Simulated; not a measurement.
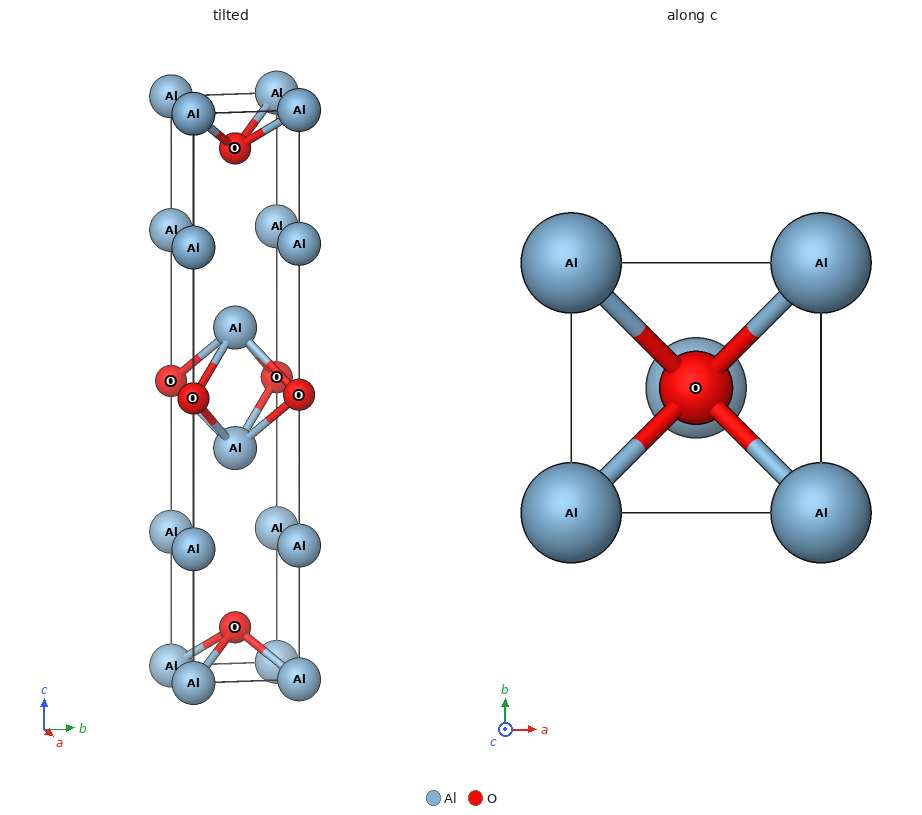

The image is a ball-and-stick drawing of a crystal, viewed slightly off an axis and along the c axis. The frame is the conventional unit cell; atoms at its boundary are shown with their periodic copies. Cell: a = 2.63 Å, b = 2.63 Å, c = 14.06 Å, α = 90.00°, β = 90.00°, γ = 90.00°.

Provenance: a structure type filled with these elements by a generator (whether the compound takes this form wasn't checked). Earlier steps of the study may have refined or changed the cell and positions. It went into a calculation with the program.

Question: What can be read from this drawing?

Answer: Its composition is Al₅O₃. Space group: P4/mmm (No. 123). Lattice: primitive tetragonal. The cell comprises 1 formula unit: 5 Al, 3 O. With all contacts inside bonding distance counted, the coordination numbers are Al 0 to 8 (mean 3.2) and O 4 to 8 (mean 5.3). Some metal-metal contacts may not be counted.

Electronic-structure method: unnamed code, DFT PBE, scalar-relativistic, plane waves, PAW. Parameters: plane waves up to 420 eV, the zone sampled with 14×14×4 points, Gaussian smearing of 0.1 eV, no spin polarisation.

Question: How large a gap does the method give, if there is one?

Answer: No gap: in this calculation bands cross the Fermi level.

Question: List the Bader charges.

Answer: Al +0.40 to +2.47 e; O -1.64 to -1.56 e.

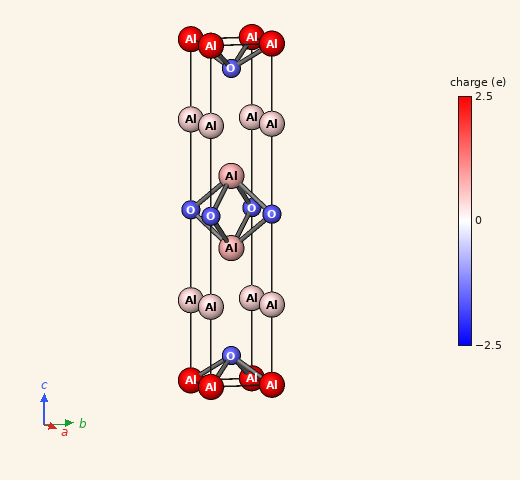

The atoms coloured by those charges. The run's cell of 8 atoms is drawn.

Question: Is this the optimised geometry for these settings?

Answer: Yes. All forces vanish to within 0.01 eV/Å. The pressure is 0.0 GPa, close to zero.

Cost: the PBE single point behind this (8 atoms in its input) took 75 s (wall time) on one thread of Arm Neoverse V2, with a peak memory of 0.56 GiB. The command was `dft run input.yaml --threads 1 --pin off --max-ram 2048MiB --backend cpu --events-out ev --progress --plain --runs-dir out`. The host was shared with other jobs. The program was a development build.
